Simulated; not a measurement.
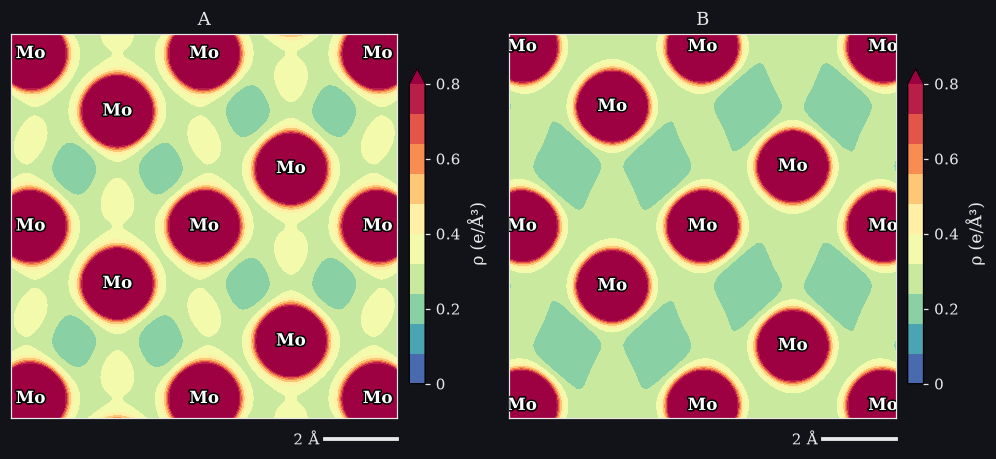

Mo. The valence electron density of two cells that differ in size, on the (110) plane of each (indices in the axes of the calculation cell), at one length scale and on one colour scale: B has 17.5 Å³ an atom and A 15.6.

Level of theory: DFT, revPBE, plane waves (420 eV) with PAW, scalar-relativistic.

The larger cell:

```yaml
crystal:
  lattice:
    - [2.85432, 0.00000, 0.00000]
    - [-1.42716, 2.47191, 0.00000]
    - [0.00000, 0.00000, 9.94855]
  atoms:
    - { symbol: Mo, position: [0.00000, 0.00000, 0.00000] }
    - { symbol: Mo, position: [0.00000, 0.00000, 0.50000] }
    - { symbol: Mo, position: [0.33333, 0.66667, 0.25000] }
    - { symbol: Mo, position: [0.66667, 0.33333, 0.75000] }
```

The smaller cell: a = 2.744 Å, b = 2.744 Å, c = 9.566 Å, α = 90.00°, β = 90.00°, γ = 120.00°.

Q: What does the compression do to the bonding and the properties?

A: From the larger cell to the smaller, one Mo–Mo contact goes from 2.98 to 2.87 Å, and the density at its midpoint from 0.26 to 0.3 e/Å³; the pressure goes from −15 to 10 GPa.

Run times: of two timed runs behind this (revPBE equation of state; inputs of 4 atoms), the shorter took 4.8 s of wall time and the longer 6.3 s, on 2 threads (processor not recorded). The program was a development build.
